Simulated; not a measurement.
## Run report: LuP, band-structure calculation

System: LuP (I-4m2, 2 atoms in the cell).
Method: DFT, PBE, plane waves, PAW, no spin polarisation.

The structure was built on a prototype by a generator. The geometry comes from this level: r2SCAN (a point of a series of strains). It belongs to a series of runs on one base structure; here: epitaxial_xy strain +0.5%. Figures and captions count atoms from 1; the log counts them from 0 in places.

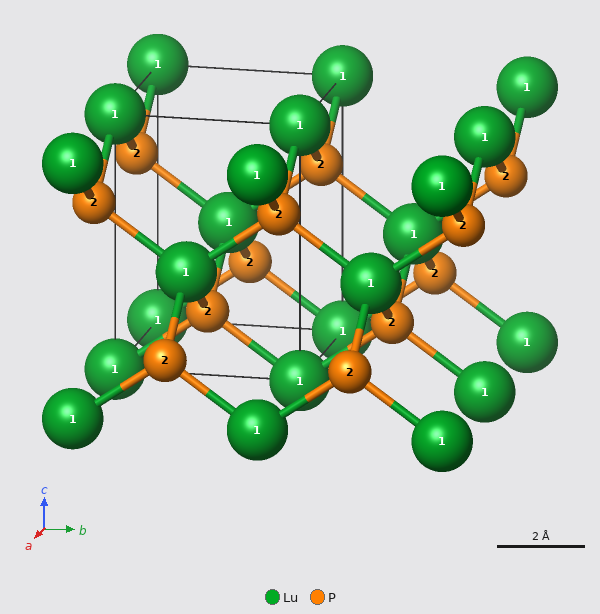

Figure 1. The structure as given in the input (ball-and-stick view of the cell 2 times as large as that of the calculation, set on its symmetry axes, repeated 2 × 2 × 1, seen slightly off an axis; atoms are numbered from 1 in the order of the input). Near neighbours in the crystal (not all of them lie inside the picture): Lu has 4 P at 2.66 Å; P has 4 Lu at 2.66 Å.

Summary

- outcome: converged
- space group (tolerance 0.01 Å): I-4m2 (119)
- electrons treated: 30
- free energy: −15490.1906 eV
- Fermi energy: 8.012 eV
- gap on the k-point mesh: 1.64 eV
- pressure: 0.60 GPa
- largest force (length of the vector): under 0.001 eV/Å
- hardware: 4 threads of Arm Neoverse N1, 90 GiB of memory available, shared host
- wall time: 4.9 s (CPU time 17 s)
- peak memory: 0.4 GiB

Input file
```yaml
crystal:
  lattice:
    - [0.0, 3.0825575698, 3.0450913459]
    - [3.0825575698, 0.0, 3.0450913459]
    - [3.0825575698, 3.0825575698, 0.0]
  atoms:
    - { symbol: Lu, position: [0.0, 0.0, 0.0] }
    - { symbol: P, position: [0.25, 0.25, 0.25] }
kpoints:
  mp_grid: { grid: [8, 8, 8] }
  band_path:
    path:
      - [0.0, 0.0, 0.0]
      - [-0.5, -0.5, 0.0]
      - [-0.375, -0.375, 0.25]
      - [-0.375, 0.0, 0.375]
      - [0.0, 0.0, 0.5]
      - [-0.5, -0.25, 0.25]
      - [0.0, 0.5, 0.5]
    npoints: 1
hamiltonian:
  xc: pbe
scf:
  occupations: { method: fermi_dirac, width: 0.02 }
  n_extra_bands: 4
output:
  forces: true
  stress: true
  eigenvalues: true
```

Launch command:
```bash
dft run input.yaml --threads 4 --pin off --max-ram 3686MiB --backend cpu --events-out ev --progress --plain --runs-dir out
```

The program's output
```
scf.n_extra_bands = 4 over 15 filled bands (N_el = 30.0): the run solves 19 bands
Engine: dft, aarch64-unknown-linux-gnu
Pseudopotentials: kind: paw
Pseudopotential: Lu, paw, valence charge 25, recommended cutoff 420 eV (normal), Lu.paw
Pseudopotential: P, paw, valence charge 5, recommended cutoff 420 eV (normal), P.paw
Functional definition: PBE
  parameter kappa = 0.804
  parameter beta = 0.06672455060314922
  exchange = pbe_x(kappa = kappa, mu = beta*pi^2/3)
  correlation = pbe_c(beta = beta)
Crystal: 2 atoms, lattice volume = 57.870 Å³
Basis set: ecut = 420 eV, 1131 PW (Γ), exchange–correlation on 60×60×60 points (8 copies of the dense FFT grid, shifted against one another)
Bands: 19, of which v1, the nominal top of the filled ones, is band 15 counted from 1 (14 counted from 0)
Symmetry: 8 space group operations
Space group: I-4m2 (ITA 119), of the structure as read, at distance tolerance 3.9e-5 Å
k-points: 59 of 512 (time reversal used)
Non-local potential: Lu, projectors of the file, l = 0: 3, l = 1: 2, l = 2: 2, l = 3: 3
Non-local potential: P, projectors of the file, l = 0: 2, l = 1: 2, l = 2: 2
PAW form: soft (Blöchl's): semilocal exchange-correlation on the pseudo side does not see the compensation charge
PAW one-centre angular grid: Lu, 590 points (default); XC on 64 Gauss nodes
PAW one-centre angular grid: P, 110 points (default); XC on 64 Gauss nodes
Initial density: superposition of atomic densities (neutral atoms: chi_scale 0, normalization atom), corrected by the library's trained network
Initial wavefunctions: pseudopotential atomic-orbital guess
Functional: x = pbe(κ = 0.804, μ = 0.2195149727645171), c = pbe(β = 0.06672455060314922)
SCF iter   1: F=—  HF=-15490.190640 eV  |F-HF|=—  |Δ(HF+E_count)|=         —  Δρ=1.67e-3  dr2=1.89e-3  ethr=1.77e-3  ⟨swp⟩=5.9  Hψ=6431  notcnv=0
preconditioner: auto → none  [insulator: Δε(μ)=1.646 eV  Ē_g=12.408 eV  σ=0.020 eV  W_gap=1.00  n_scr=14 (ndim 8)  ℏωp=25.8 eV  f_vac=0.066  D(μ)=0.00/eV (n_scr^D=0)  ε∞_Penn≈5.3]
SCF iter   2: F=—  HF=-15490.190345 eV  |F-HF|=—  |Δ(HF+E_count)|=   2.94e-4  Δρ=6.94e-4  dr2=2.25e-4  ethr=6.30e-6  ⟨swp⟩=3.0  Hψ=3084  notcnv=0
SCF iter   3: F=—  HF=-15490.190506 eV  |F-HF|=—  |Δ(HF+E_count)|=   1.60e-4  Δρ=3.39e-4  dr2=4.22e-5  ethr=7.49e-7  ⟨swp⟩=2.1  Hψ=1786  notcnv=0
SCF iter   4: F=—  HF=-15490.190583 eV  |F-HF|=—  |Δ(HF+E_count)|=   7.79e-5  Δρ=8.03e-5  dr2=3.18e-6  ethr=1.41e-7  ⟨swp⟩=2.1  Hψ=1898  notcnv=0
SCF iter   5: F=—  HF=-15490.190587 eV  |F-HF|=—  |Δ(HF+E_count)|=   3.33e-6  Δρ=4.61e-5  dr2=1.17e-6  ethr=1.06e-8  ⟨swp⟩=3.1  Hψ=2424  notcnv=0
SCF iter   6: F=-15490.190587 eV  HF=-15490.190587 eV  |F-HF|=1.60e-8  |Δ(HF+E_count)|=   8.48e-8  Δρ=1.15e-5  dr2=7.85e-8  ethr=3.33e-10  ⟨swp⟩=6.8  Hψ=7805  notcnv=0
SCF 1 converged in 6 iterations: F = -15490.190587 eV  dr2 = 7.85e-8
  greatest PAW one-centre occupation: 0.998 electrons in one spin orbital (limit 2), on the Lu atom at site 0 (counted from 0), in its partial waves of l = 0
```

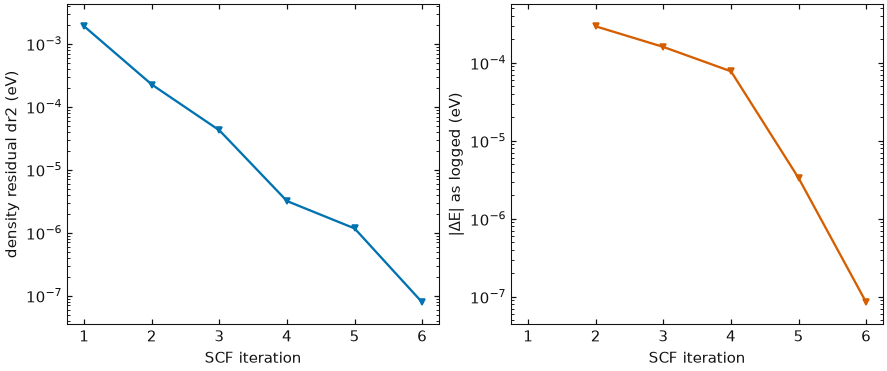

Figure 2. Convergence of the self-consistent field: density residual dr2 and size of the energy change against the SCF iteration. The residual falls at every step.

```
NSCF: frozen V_eff on 7 k-points
SCF converged after 6 iterations
Free energy (F): -15490.190587 eV
Harris-Foulkes:  -15490.190587 eV  (|F-HF|=1.60e-8)
Internal energy: -15490.190587 eV  (E = F + TS)
E sigma→0 (E₀):  -15490.190587 eV
Fermi energy:    8.011657 eV
--- Per-component energies (eV) ---
  E_band       = -124.211987
  E_kinetic    = 488.023742
  E_local      = -8022.816729  (includes V_loc(G=0)·N_el)
  E_nonlocal   = 610.825959
  E_hartree    = 3386.713475
  E_xc         = -279.799022
  E_vxc        = -319.068635  (∫ρ·V_xc dr)
  E_paw        = -7943.474285  (= ΣΔE_a)
  E_vpaw       = 345.415438  (= ΣTr[D̂ρ^β])
  E_aug_tail   = 0.000037  (compensation charges beyond the density's cutoff)
  E_ewald      = -3729.663763
  E_smearing   = -0.000000  (= −TS)
  E_closure    = 0.000000  (closes the sum)
  Σ components = -15490.190587   (vs F -15490.190587, Δ=0.00e0)
--- Forces (eV/Å), atoms counted from 1 ---
  atom   1  Lu     0.00000000     0.00000000    -0.00000000
  atom   2  P     -0.00000000     0.00000000     0.00000000
  max |Σ_I F_I| component: 2.06e-16 eV/Å
--- Stress (GPa, compression-positive) ---
        0.562942       0.000000      -0.000000
        0.000000       0.562942       0.000000
       -0.000000       0.000000       0.666127
  P = ⅓ Tr σ = 0.5973 GPa (5.973 kbar)
--- Band table (eV; the first three rows and the last of 59) ---
  k-point 0: bands = ["-47.8582", "-18.5420", "-18.5364", "-18.5364", "-1.7776", "3.3750", "3.3756", "3.3756", "3.4137", "3.4137", "3.4137", "3.4153", "6.4387", "6.4387", "6.4580", "10.2390", "10.9670", "11.0652", "14.7053"]
  k-point 1: bands = ["-47.8580", "-18.5481", "-18.5402", "-18.5378", "-1.6646", "3.3750", "3.3769", "3.3770", "3.4105", "3.4107", "3.4138", "3.4176", "6.1080", "6.4920", "6.5096", "10.8248", "10.8629", "10.9574", "14.2458"]
  k-point 2: bands = ["-47.8577", "-18.5681", "-18.5439", "-18.5410", "-1.3784", "3.3753", "3.3793", "3.3796", "3.4046", "3.4053", "3.4140", "3.4209", "5.5405", "6.6041", "6.6343", "10.8068", "10.8576", "11.7938", "13.1290"]
  k-point 58: bands = ["-47.8568", "-18.6008", "-18.5581", "-18.5581", "-0.6360", "3.3545", "3.3849", "3.3849", "3.3921", "3.4026", "3.4026", "3.4216", "4.8154", "7.1304", "7.1304", "8.8622", "10.4652", "12.3103", "12.3103"]
```

File bands.tsv
```
# k_distance	band_0	band_1	band_2	band_3	band_4	band_5	band_6	band_7	band_8	band_9	band_10	band_11	band_12	band_13	band_14	band_15	band_16	band_17	band_18
# fermi_ev = 8.011657
# lock_threshold_ev = 1e-6
# [0, 0, 0] at k_distance = 0.000000
# [-0.5, -0.5, 0] at k_distance = 1.031691
# [-0.375, -0.375, 0.25] at k_distance = 1.392015
# [-0.375, 0, 0.375] at k_distance = 2.017402
# [0, 0, 0.5] at k_distance = 2.642788
# [-0.5, -0.25, 0.25] at k_distance = 3.367884
# [0, 0.5, 0.5] at k_distance = 4.518559
# levels_relative_to = fermi_ev
# free_energy_ev = -15490.190587
# largest_residual_norms_ev = 2.170e-3 8.573e-4 9.210e-4 1.359e-3 2.370e-3 8.448e-4 7.775e-4 7.375e-4 9.180e-4 1.430e-3 8.672e-4 1.089e-3 3.324e-3 2.782e-3 3.117e-3 3.383e-3 2.936e-3 6.055e-3 8.513e-3
0.000000	-55.869822	-26.553689	-26.548083	-26.548083	-9.789270	-4.636653	-4.636064	-4.636064	-4.597999	-4.597999	-4.597919	-4.596382	-1.572929	-1.572929	-1.553655	2.227384	2.955352	3.053585	6.693688
1.031691	-55.868488	-26.612419	-26.569772	-26.569772	-8.647704	-4.657194	-4.626797	-4.626797	-4.619544	-4.609057	-4.609057	-4.590066	-3.196303	-0.881237	-0.881237	0.850541	2.453561	4.298665	4.298665
1.392015	-55.868532	-26.603690	-26.579916	-26.565718	-8.676970	-4.665329	-4.628432	-4.616767	-4.615453	-4.612310	-4.606378	-4.591511	-2.742928	-1.720213	-0.983099	1.119815	2.928229	3.352138	5.183235
2.017402	-55.868569	-26.598840	-26.582205	-26.566761	-8.679779	-4.666878	-4.628033	-4.616630	-4.614814	-4.613520	-4.608550	-4.590682	-2.776716	-1.708003	-0.940554	1.119536	2.924727	3.352126	5.155731
2.642788	-55.868852	-26.608674	-26.559754	-26.557167	-8.947867	-4.634047	-4.633689	-4.625734	-4.609041	-4.607401	-4.605930	-4.597291	-2.971759	-1.301215	-1.250334	2.828715	3.413051	3.414577	4.679507
3.367884	-55.868519	-26.598917	-26.583020	-26.568948	-8.652512	-4.670445	-4.629888	-4.615968	-4.612465	-4.610868	-4.610481	-4.589533	-2.342768	-2.215595	-0.945319	0.983074	2.801149	3.846173	4.541531
4.518559	-55.868550	-26.606575	-26.575019	-26.567805	-8.652697	-4.660872	-4.627229	-4.626042	-4.618789	-4.611541	-4.610891	-4.588730	-3.233255	-0.845581	-0.826477	0.816625	2.458466	4.273464	4.287917
```

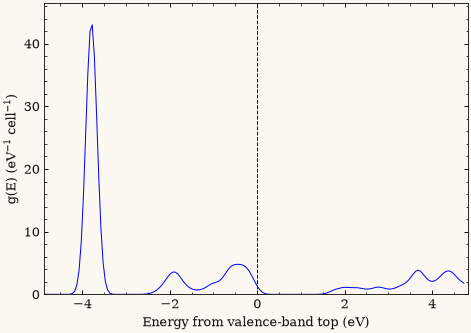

Figure 3. Density of states (the curve is built from the levels of the k mesh with Gaussians 0.3 eV wide, which also blur the band edges), with energies from the valence-band top. There is a gap of 1.64 eV on the k-point mesh. Small ripples come from the finite k-point mesh.
